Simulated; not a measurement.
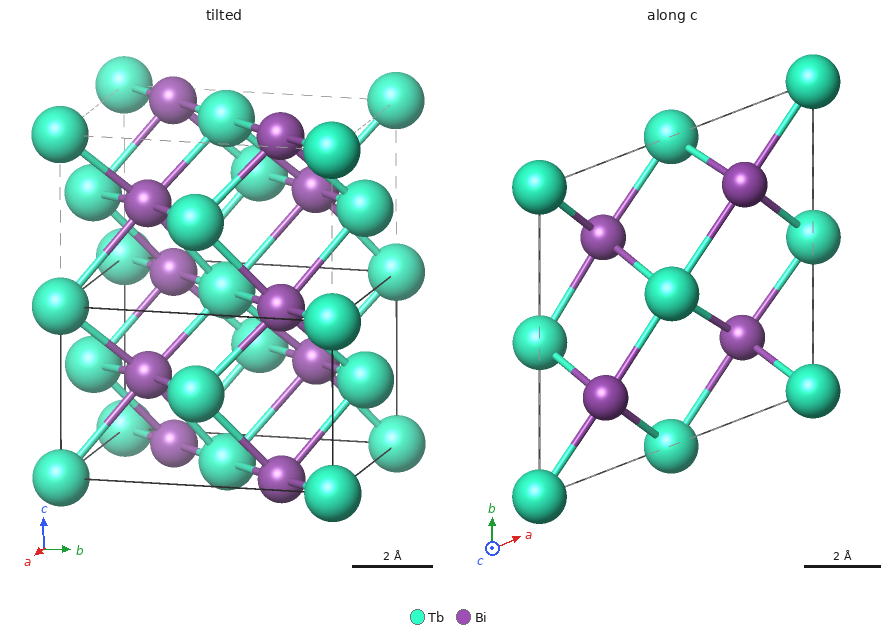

Crystal structure, ball-and-stick style, seen slightly off an axis and along the c axis. Solid lines give the unit cell, repeated here 1×1×2 times. Cell: a = 7.774 Å, b = 8.212 Å, c = 4.408 Å, α = 87.26°, β = 89.18°, γ = 68.88°.

In words:

The stoichiometry is TbBi. All rotations and mirrors are lost; the group is P1. It is a distorted form of a face-centred cubic structure, space group Fm-3m (No. 225) within 0.45 Å: rock salt (NaCl type). One cell contains 4 Tb, 4 Bi, 8 atoms in all. Tb bonds to six Bi in a distorted octahedral arrangement at about 3.0 to 3.5 Å. The Bi atoms are each bonded to six Tb in a distorted octahedral arrangement at about 3.0 to 3.5 Å. The bonds build a three-dimensional framework.

This is a known structure type with the cell strained and the atoms shaken on purpose, not relaxed. An electronic-structure calculation with the program was run on it.

The run behind this (8 atoms in its input) needed 10 min of wall time on one thread (processor not recorded). The program was a development build.
